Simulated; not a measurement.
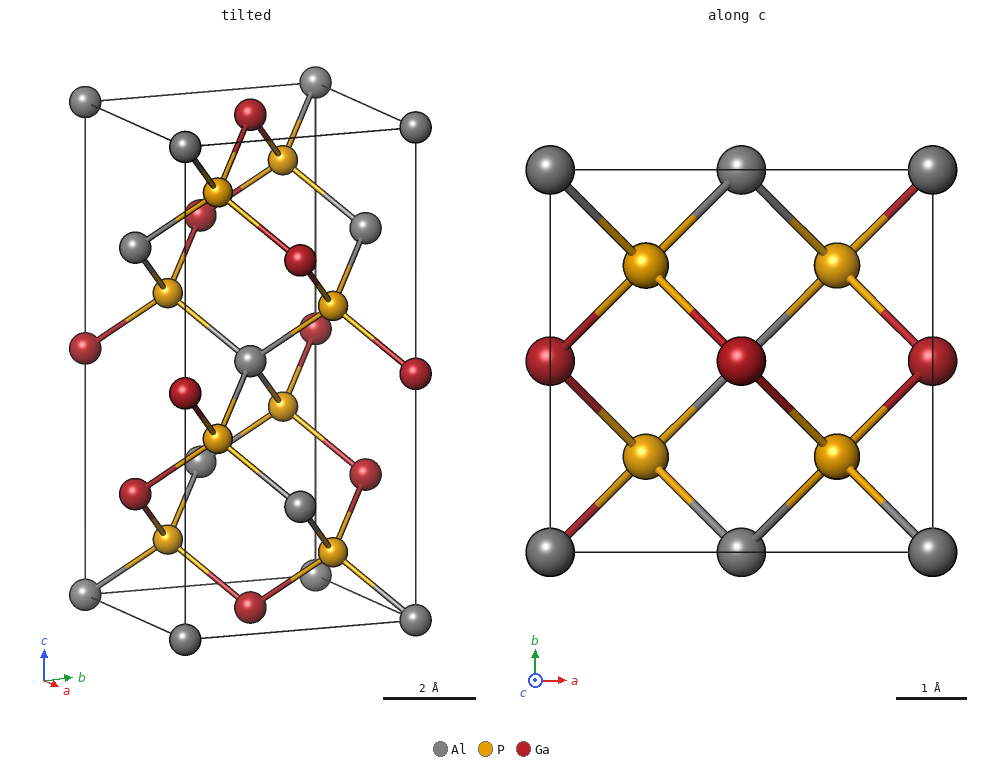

We look at a ball-and-stick model of the crystal slightly off an axis and along the c axis. One conventional unit cell is outlined, and atoms on its boundary appear in each equivalent place.

AlGaP$_{2}$, space group I-42d (No. 122), a = 5.47 Å, b = 5.47 Å, c = 10.93 Å, α = 90.00°, β = 90.00°, γ = 90.00°.

Electronic-structure method: difference of finished runs, DFT, r2SCAN, plane waves, PAW. Parameters: wavefunction cutoff 500 eV.

### Classify it as metallic or gapped, with the value.

A semiconductor at this level, with a gap of 1.91 eV.

The structure comes from a structure type filled with these elements by a generator (whether the compound takes this form wasn't checked). Earlier steps of the study, as a rule a relaxation of our own, may have changed the cell and positions, so they can lie some per cent off the listed ones. A calculation with the program used it as input.
